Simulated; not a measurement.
## Run report: In$_{2}$GaP$_{3}$, band-structure calculation (part 2 of 2)

The same run, continued: In$_{2}$GaP$_{3}$ (6 atoms in the cell); DFT, PBE0, plane waves, PAW, no spin polarisation; cutoff 420 eV, 6×6×6 k-mesh, fixed occupations. The structure was built on a prototype by a generator; it need not be a known phase. The geometry comes from this level: r2SCAN.

Geometry of the input (Å; fractional positions):
```
-2.0294  2.0294  8.6837
2.0294  -2.0294  8.6837
2.0294  2.0294  -8.6837
Ga 0.0000  0.0000  0.0000
P  0.4257  0.9257  0.5000
In 0.3375  0.3375  -0.0000
P  0.7500  0.2500  0.5000
In 0.6625  0.6625  0.0000
P  0.0743  0.5743  0.5000
```

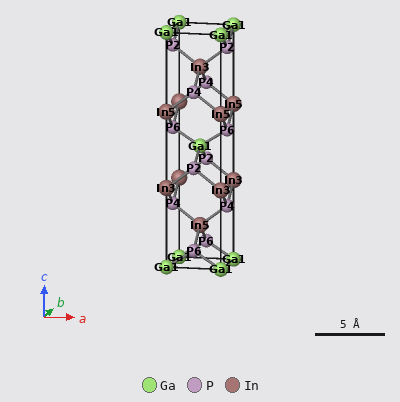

Fig. 1: The structure (ball-and-stick view of the cell 2 times as large as that of the calculation, set on its symmetry axes, seen slightly off an axis; atoms are numbered from 1 in the order of the input). An atom can appear more than once, as a periodic image.

## What the program printed, continued
```
SCF iter   1: F=—  HF=-17256.658826 eV  |F-HF|=—  |Δ(HF+E_count)|=         —  Δρ=4.08e-5  dr2=4.42e-6  ethr=5.96e-7  ⟨swp⟩=3.3  Hψ=2288  notcnv=0
preconditioner: auto → none  [insulator: Δε(μ)=2.187 eV  Ē_g=16.070 eV  n_scr=34 (ndim 8)  ℏωp=22.8 eV  f_vac=0.014]
SCF iter   2: F=—  HF=-17256.658827 eV  |F-HF|=—  |Δ(HF+E_count)|=   5.28e-7  Δρ=1.35e-5  dr2=6.59e-7  ethr=5.88e-9  ⟨swp⟩=4.3  Hψ=3418  notcnv=0
SCF iter   3: F=—  HF=-17256.658830 eV  |F-HF|=—  |Δ(HF+E_count)|=   3.02e-6  Δρ=9.92e-6  dr2=2.67e-7  ethr=3.01e-10  ⟨swp⟩=5.6  Hψ=3821  notcnv=0
SCF iter   4: F=—  HF=-17256.658830 eV  |F-HF|=—  |Δ(HF+E_count)|=   6.93e-8  Δρ=2.18e-6  dr2=2.58e-8  ethr=3.01e-10  ⟨swp⟩=3.9  Hψ=2529  notcnv=0
SCF iter   5: F=—  HF=-17256.658830 eV  |F-HF|=—  |Δ(HF+E_count)|=   1.45e-7  Δρ=1.89e-6  dr2=5.98e-9  ethr=9.50e-12  ⟨swp⟩=6.5  Hψ=3916  notcnv=0  defer=12
SCF iter   6: F=—  HF=-17256.658830 eV  |F-HF|=—  |Δ(HF+E_count)|=   2.08e-9  Δρ=3.36e-7  dr2=2.12e-9  ethr=9.45e-12  ⟨swp⟩=3.2  Hψ=2338  notcnv=0  defer=1
SCF iter   7: F=-17256.658830 eV  HF=-17256.658830 eV  |F-HF|=3.17e-10  |Δ(HF+E_count)|=   1.10e-8  Δρ=5.15e-7  dr2=7.19e-10  ethr=1.00e-12  ⟨swp⟩=7.2  Hψ=3567  notcnv=0
SCF 3 converged in 7 iterations: F = -17256.658830 eV  dr2 = 7.19e-10
  Residual-converged pass: ⟨swp⟩=2.2  Hψ=1989  notcnv=0  max |occ|·‖R‖ = 7.2e-7 eV (tolerance 7.7e-7 eV)  dr2=7.21e-10  dr2_onsite=9.17e-12  max |Δocc| = 0.0e0
hybrid outer 2: dexx = +4.063e-6 eV, tail = 3.47e-8 eV, Δε = 2.63e-3 eV (about 6.91e-5 eV left of the loop's levels), ΔF = 4.74e-3 eV/Å (tail 6.12e-4)
the search or the solves at the SCF's close seem to have found levels that the self-consistency loop had missed (the run counts 2). By its estimate they hold under 1e-12 electrons; where the run keeps them, the occupations were computed again with them
NSCF: frozen V_eff on 9 k-points
hybrid SCF converged: 2 outer / 14 inner (+5 warm-up), last move |dexx| = 4.06e-6 eV, tail = 3.47e-8 eV
Stability not checked: this state was not tested for a lower state beside it, because the functional holds exact exchange (a hybrid, or Hartree-Fock), whose exchange loop this test does not read (fock_operator; see scf.lower_state_search)
Free energy (F): -17256.658830 eV
Frozen-core exchange: fock
Harris-Foulkes:  -17256.658830 eV  (|F-HF|=3.17e-10)
Internal energy: -17256.658830 eV  (E = F + TS)
E sigma→0 (E₀):  -17256.658830 eV
Fermi energy:    6.158175 eV
--- Per-component energies (eV) ---
  E_band       = -286.481758
  E_kinetic    = 811.321609
  E_local      = -5060.545771  (includes V_loc(G=0)·N_el)
  E_nonlocal   = 1262.547093
  E_hartree    = 2155.207829
  E_xc         = -525.458455
  E_vxc        = -338.290856  (∫ρ·V_xc dr)
  E_exx        = -159.286430  (= α·E_x^exact, valence–valence)
  E_paw        = -12021.071909  (= ΣΔE_a)
  E_vpaw       = -953.356071  (= ΣTr[D̂ρ^β])
  E_aug_tail   = -0.000046  (compensation charges beyond the density's cutoff)
  E_ewald      = -3720.266823
  E_core_change = 0.894072  (= ΣΔE_core)
  E_smearing   = -0.000000  (= −TS)
  E_closure    = -0.000000  (closes the sum)
  Σ components = -17256.658830   (vs F -17256.658830, Δ=0.00e0)
--- Forces (eV/Å), atoms counted from 1 ---
  atom   1  Ga     0.00000000     0.00000000     0.00000000
  atom   2  P     -0.00000000    -0.00000000    -0.07184366
  atom   3  In     0.00000000     0.00000000     0.00050572
  atom   4  P     -0.00000000     0.00000000     0.00000000
  atom   5  In     0.00000000    -0.00000000    -0.00050572
  atom   6  P     -0.00000000     0.00000000     0.07184366
  max |Σ_I F_I| component: 5.81e-17 eV/Å
--- Stress (GPa, compression-positive) ---
       -0.183978      -0.000000       0.000000
       -0.000000      -0.183978      -0.000000
        0.000000      -0.000000      -0.324962
  P = ⅓ Tr σ = -0.2310 GPa (-2.310 kbar)
--- Band table (eV; the first three rows and the last of 30) ---
  k-point 0: bands = ["-11.2075", "-11.1611", "-11.1611", "-11.1215", "-11.0721", "-10.0136", "-9.9244", "-9.8341", "-9.8341", "-9.7844", "-9.7844", "-9.7271", "-9.7098", "-9.6981", "-9.6850", "-6.9899", "-5.3444", "-5.1663", "0.9955", "1.0215", "3.6007", "3.6007", "4.2304", "4.2304", "6.0272", "6.1582", "6.1582", "8.3467", "9.3363", "9.4195", "10.2216", "10.8119"]
  k-point 1: bands = ["-11.1994", "-11.1707", "-11.1591", "-11.1166", "-11.0760", "-9.9943", "-9.9012", "-9.8702", "-9.8266", "-9.8048", "-9.7968", "-9.7121", "-9.7099", "-9.6984", "-9.6964", "-6.5283", "-5.0257", "-4.9120", "0.4322", "0.5646", "2.8734", "3.0148", "3.8287", "4.1513", "4.1784", "5.1608", "5.2687", "10.3864", "10.5809", "10.9492", "10.9860", "11.6902"]
  k-point 2: bands = ["-11.1945", "-11.1879", "-11.1423", "-11.1088", "-11.0847", "-10.0132", "-9.9100", "-9.8840", "-9.8015", "-9.7885", "-9.7853", "-9.7350", "-9.7303", "-9.6826", "-9.6814", "-5.3030", "-4.4469", "-4.3633", "-0.5359", "0.1148", "1.1390", "2.1897", "2.2074", "3.8985", "3.9251", "4.1266", "4.3380", "9.3913", "9.9176", "10.1043", "10.4912", "13.1134"]
  k-point 29: bands = ["-11.2076", "-11.1611", "-11.1611", "-11.1215", "-11.0721", "-10.0080", "-9.9322", "-9.8353", "-9.8353", "-9.7832", "-9.7832", "-9.7287", "-9.7073", "-9.6982", "-9.6849", "-6.6988", "-6.3031", "-4.2463", "-0.5352", "3.3649", "3.3649", "3.7477", "3.7483", "5.0574", "5.0574", "5.3942", "5.3942", "9.0857", "9.3526", "10.4836", "10.5002", "10.6655"]
```

## File bands.tsv
```
# k_distance	band_0	band_1	band_2	band_3	band_4	band_5	band_6	band_7	band_8	band_9	band_10	band_11	band_12	band_13	band_14	band_15	band_16	band_17	band_18	band_19	band_20	band_21	band_22	band_23	band_24	band_25	band_26	band_27	band_28	band_29	band_30	band_31
# fermi_ev = 6.158175
# lock_threshold_ev = 1e-6
# [0, 0, 0] at k_distance = 0.000000
# [0, 0, 0.5] at k_distance = 1.094644
# [0.25, 0.25, 0.25] at k_distance = 1.275534
# [0, 0.5, 0] at k_distance = 2.049564
# [0.5, 0.5, -0.5] at k_distance = 2.844450
# [0.2636536845, 0.7363463155, -0.2636536845] at k_distance = 3.576207
# [-0.2636536845, 0.2636536845, 0.2636536845] at k_distance = 3.947734
# [-0.0273073689, 0.0273073689, 0.5] at k_distance = 4.679491
# [0.5, 0.5, -0.0273073689] at k_distance = 5.051017
# levels_relative_to = fermi_ev
# free_energy_ev = -17256.658830
# largest_residual_norms_ev = 6.910e-4 8.583e-4 9.594e-4 1.061e-3 1.034e-3 2.289e-4 2.714e-4 2.716e-4 2.748e-4 2.693e-4 2.693e-4 2.212e-4 2.503e-4 2.370e-4 2.439e-4 2.410e-4 2.259e-4 1.883e-4 5.407e-4 6.512e-4 1.108e-3 1.111e-3 1.099e-3 1.103e-3 7.035e-4 6.824e-4 7.824e-4 1.219e-3 9.997e-4 1.041e-3 1.899e-3 1.729e-3
0.000000	-17.365703	-17.319272	-17.319272	-17.279648	-17.230276	-16.171751	-16.082564	-15.992252	-15.992252	-15.942606	-15.942606	-15.885284	-15.868013	-15.856269	-15.843174	-13.148033	-11.502604	-11.324493	-5.162682	-5.136695	-2.557507	-2.557507	-1.927751	-1.927751	-0.130964	0.000000	0.000000	2.188512	3.178134	3.261292	4.063415	4.653753
1.094644	-17.354164	-17.354122	-17.287283	-17.263575	-17.247641	-16.198835	-16.083217	-16.046793	-15.950248	-15.916788	-15.916630	-15.903768	-15.903367	-15.831522	-15.830259	-10.460585	-10.426096	-10.165003	-7.345728	-6.257870	-6.077993	-3.363386	-3.281022	-3.226721	-3.221760	-2.696484	-2.675690	2.950718	3.443820	4.597673	4.721754	5.087790
1.275534	-17.354169	-17.354140	-17.287278	-17.263573	-17.247636	-16.198832	-16.083320	-16.046694	-15.950276	-15.916847	-15.916564	-15.903658	-15.903476	-15.831488	-15.830289	-10.457123	-10.430073	-10.164462	-7.345667	-6.261772	-6.072983	-3.498510	-3.368758	-3.045095	-2.951448	-2.830882	-2.782596	3.407545	3.473076	3.794586	4.056655	5.818356
2.049564	-17.355013	-17.333472	-17.318082	-17.267236	-17.237921	-16.142752	-16.084318	-16.030441	-15.990584	-15.973900	-15.961145	-15.870973	-15.866673	-15.849099	-15.839498	-11.424967	-11.296472	-11.039358	-6.678686	-6.018281	-5.660859	-2.856830	-2.632889	-1.684857	-1.163660	-0.981349	-0.900483	2.733968	3.932143	4.485561	5.867712	6.205822
2.844450	-17.365739	-17.319263	-17.319263	-17.279652	-17.230265	-16.166191	-16.090328	-15.993516	-15.993516	-15.941329	-15.941329	-15.886829	-15.865437	-15.856380	-15.843073	-12.856934	-12.461250	-10.404478	-6.693408	-2.793260	-2.793260	-2.410491	-2.409876	-1.100751	-1.100751	-0.764003	-0.764003	2.927520	3.194380	4.325429	4.342013	4.507293
3.576207	-17.354993	-17.333456	-17.318090	-17.267330	-17.237875	-16.142515	-16.084274	-16.030621	-15.990355	-15.974212	-15.960799	-15.870832	-15.866574	-15.849499	-15.839569	-11.457231	-11.274075	-11.058223	-6.480675	-6.185295	-5.590756	-3.494793	-1.703033	-1.611018	-1.522930	-1.015330	-0.852148	2.940791	3.401332	4.507027	5.973889	6.331591
3.947734	-17.354993	-17.333456	-17.318090	-17.267330	-17.237875	-16.142515	-16.084274	-16.030621	-15.990355	-15.974212	-15.960799	-15.870832	-15.866574	-15.849499	-15.839569	-11.457231	-11.274075	-11.058223	-6.480675	-6.185295	-5.590756	-3.494793	-1.703033	-1.611018	-1.522930	-1.015330	-0.852148	2.940791	3.401332	4.507027	5.973889	6.331591
4.679491	-17.354108	-17.353879	-17.287685	-17.263666	-17.247494	-16.197955	-16.082728	-16.046712	-15.950627	-15.917246	-15.917144	-15.903730	-15.903449	-15.831816	-15.830469	-10.463816	-10.459391	-10.185223	-7.316704	-6.244287	-6.055185	-3.387100	-3.341720	-3.166142	-3.120698	-2.721535	-2.696653	3.006700	3.496232	4.608670	4.731650	5.099636
5.051017	-17.354108	-17.353879	-17.287685	-17.263666	-17.247494	-16.197955	-16.082728	-16.046712	-15.950627	-15.917246	-15.917144	-15.903730	-15.903449	-15.831816	-15.830469	-10.463816	-10.459391	-10.185223	-7.316704	-6.244287	-6.055185	-3.387100	-3.341720	-3.166142	-3.120698	-2.721535	-2.696653	3.006700	3.496232	4.608670	4.731650	5.099636
```

## Summary

```csv
quantity,value
outcome,converged
space group (tolerance 0.01 Å),I-4m2 (119)
electrons treated,54
free energy,−17256.6588 eV
Fermi energy,6.158 eV
gap on the k-point mesh,2.19 eV
pressure,−0.23 GPa
largest force (length of the vector),0.072 eV/Å
hardware,"4 threads of Intel Xeon @ 2.50GHz (Skylake/Cascade Lake), 32 GiB of memory available, shared host"
wall time,10 min (CPU time 38 min)
peak memory,4.6 GiB
```

Warnings of the run: the exchange loop's threshold is looser than advised for the stress; the SCF threshold is looser than advised for the printed stress.
